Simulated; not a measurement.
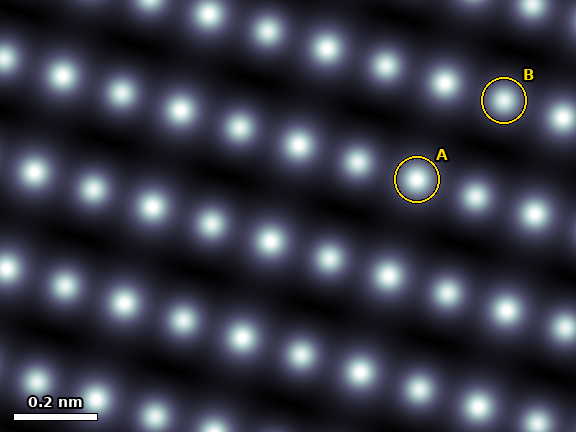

Projected-potential map of CePd$_{3}$ (Pm-3m, No. 221) along [211]. Computed as the sum of neutral-atom potentials (tabulated electron scattering factors, B = 0.8 Å²) projected along the beam and smoothed by 0.25 Å; brighter is more positive. The display is stretched by a gamma of 0.6; percentages refer to the linear signal. Model: the input geometry of an electronic-structure calculation (not necessarily at equilibrium); the starting structure was generated, so it need not be a known form of this composition.

```
Ce Pd
1.0
     4.22760    0.00000    0.00000
     0.00000    4.22760    0.00000
     0.00000    0.00000    4.22760
Ce Pd
1 3
Direct
  0.00000 0.00000 0.00000
  0.00000 0.50000 0.50000
  0.50000 0.50000 0.00000
  0.50000 0.00000 0.50000
```

### Assign the marked columns.

A: Ce + Pd (1 Ce and 1 Pd per 10.36 Å along the beam; the brightest kind). B: Pd (2 Pd per 10.36 Å along the beam; about 90 % of the brightest peak). Brightness is counted from the darkest point of the image.

Timing: the PBEsol single point behind this (4 atoms in its input) took 9.5 s (wall time) on 4 threads (processor not recorded). Launch command: `dft run input.yaml --threads 4 --pin off --max-ram 4096MiB --backend cpu --events-out ev --progress --plain --runs-dir out`. The program was a development build.
